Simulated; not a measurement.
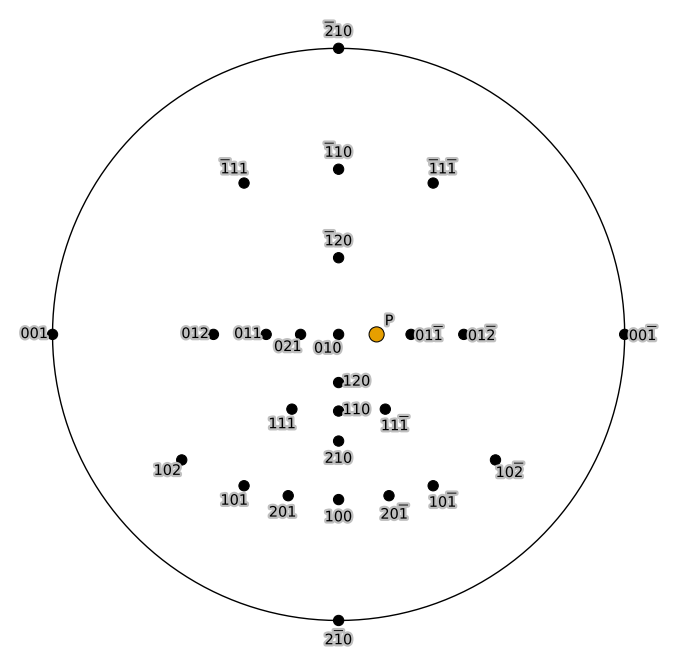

For AlN, the end point of a relaxation with DFT, PBEsol, plane waves, PAW; the starting structure was generated, so it need not be a known form of this composition: stereographic projection of plane normals (upper hemisphere) centred on (0 1 0). The drawing is computed from the coordinates (standard cell, symmetry found to 0.002 Å).

a = 3.114 Å, b = 3.114 Å, c = 4.984 Å, α = 90.00°, β = 90.00°, γ = 120.00°.

Question: Index the pole marked P.

Answer: P is (0 2 −1), in four indices (0 2 −2 −1), 15.1° from the centre.

Question: What is the angle between the normals of (1 0 −2) and (1 0 2), and what are their d_hkl = 1/|g|?

Answer: 94.5°; d = 1.830 Å and 1.830 Å.

Time and hardware: the PBEsol relaxation behind this needed 8.2 s (wall time) on 4 threads of Intel Xeon Platinum 8259CL (Skylake/Cascade Lake). Shared host; development build.
